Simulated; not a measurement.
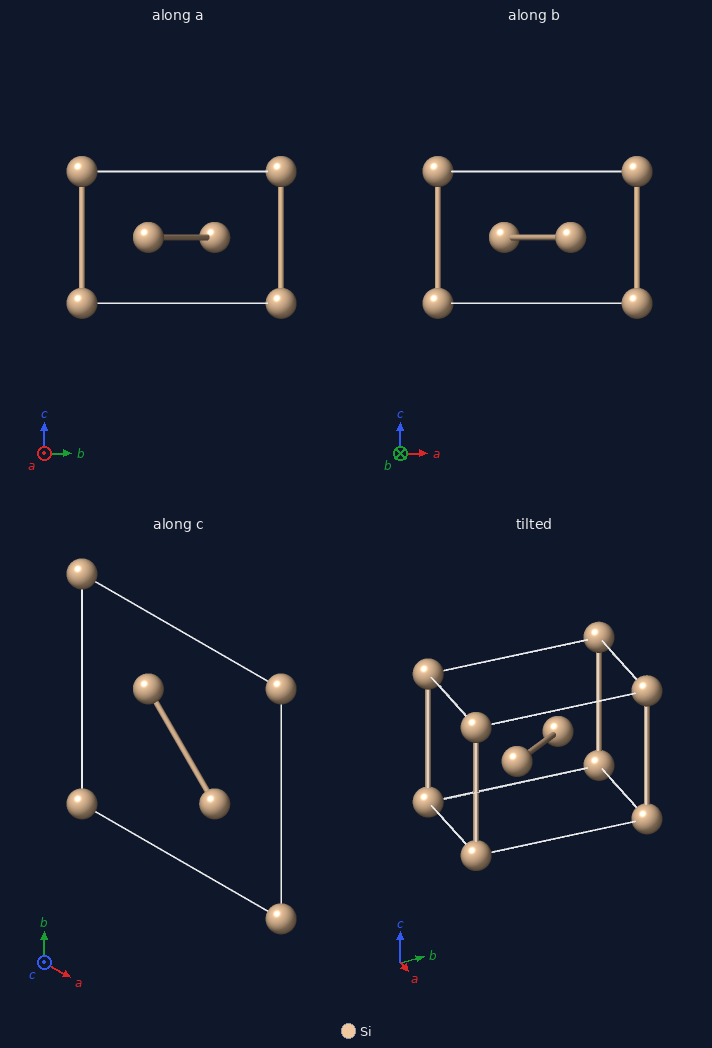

This ball-and-stick model is shown along the a axis, along the b axis, along the c axis and slightly off an axis. The box is the conventional unit cell; atoms on or close to its faces, edges and corners are drawn wherever they repeat.

Lattice parameters: a = 4.2337 Å, b = 4.2337 Å, c = 2.4282 Å, α = 90.000°, β = 90.000°, γ = 120.000°.

**Set out the cell and atoms as a CIF with its space group and independent sites.**

```cif
data_structure
_symmetry_space_group_name_H-M 'P 6/m m m'
_symmetry_Int_Tables_number 191
_cell_length_a 4.2337
_cell_length_b 4.2337
_cell_length_c 2.4282
_cell_angle_alpha 90.000
_cell_angle_beta 90.000
_cell_angle_gamma 120.000
_cell_volume 37.69
loop_
_atom_site_label
_atom_site_type_symbol
_atom_site_symmetry_multiplicity
_atom_site_Wyckoff_symbol
_atom_site_fract_x
_atom_site_fract_y
_atom_site_fract_z
_atom_site_occupancy
Si1 Si 1 a 0.0000 0.0000 0.0000 1
Si2 Si 2 d 0.3333 0.6667 0.5000 1
```

Its origin is a structure type filled with this element by a generator (whether the element takes this form wasn't checked). Earlier steps of the study may have refined or changed the cell and positions. A calculation with the program used it as input.

At this level of theory the cell isn't at rest (compressed, at 17 GPa), so its distances can differ from those at equilibrium, the more so the softer the solid.

The run behind this (3 atoms in its input) took 3.4 s on 2 threads (processor not recorded). The program was a development build.
